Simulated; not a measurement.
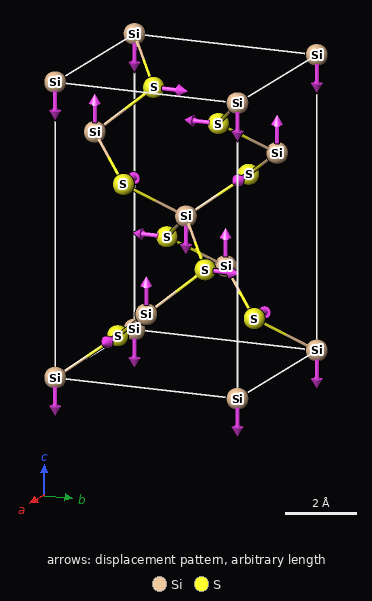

Phonons of a crystal of SiS2 (a generated structure), at the zone centre. The optical levels lie at 111 (×2), 163, 197, 232 (×2), 274, 298, 395, 440, 466, 475 (×2), 526 (×2) cm⁻¹. One mode is drawn. The pink arrows give the relative displacements of the atoms. Style: ball-and-stick. Shown: the conventional cell (2 times the calculation's cell), slightly off an axis. Lengths and directions refer to the drawn axes.

All numbers below come from DFT PBE, scalar-relativistic, plane waves, PAW. Settings: plane-wave cutoff 420 eV; k-point mesh 6 × 6 × 6; occupations fixed; no spin polarisation.

Frequencies are those without the non-analytic (LO–TO) term.

Question: To which level does it belong?

Answer: The level at 274 cm⁻¹. This is the B₁ mode, optical level 5 of 11, counted from below, Raman-active by symmetry. Atoms of one kind move against one another, with no net shift of any sublattice; the S–Si bond lengths don't change to first order, so for these it is a bending, tilting or sliding motion; the kinetic energy is shared as S 67 %, Si 33 %.

Run time: the PBE phonon run behind this needed 13 min of wall time on one thread of Arm Neoverse V2, with a peak memory of 1.6 GiB. Command: `dft run input.yaml --threads 1 --pin off --max-ram 2560MiB --backend cpu --events-out ev --progress --plain --runs-dir out`. The host was shared, and the program was a development build.
